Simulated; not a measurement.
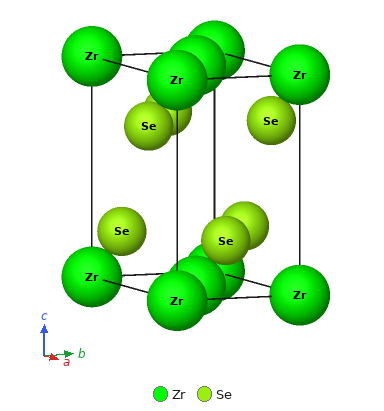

Drawn in the spheres-only manner and seen slightly off an axis. Atoms at the boundary of the conventional unit cell (the box) are drawn once for each face, edge or corner they touch.

Size of the cell: a = 6.597 Å, b = 3.809 Å, c = 6.397 Å, α = 90.00°, β = 90.00°, γ = 90.00°.

### Read off the composition.

ZrSe₂. The cell holds 2 Zr, 4 Se, counting shared atoms by their share.

### What kind of lattice is this?

Base-centred monoclinic.

### Determine the space group.

Cm (No. 8), with Zr on 2a, Se on 2a and Se on 2a.

The structure comes from a structure type known for this compound. The cell was then strained or its atoms displaced on purpose. A calculation with the program used it as input.

The r2SCAN single point behind this (3 atoms in its input) took 6.7 s of wall time on 4 threads of AMD EPYC 9R45 (Zen 5), with a peak memory of 0.86 GiB. The host was shared, so the time is rough. The program was a development build.
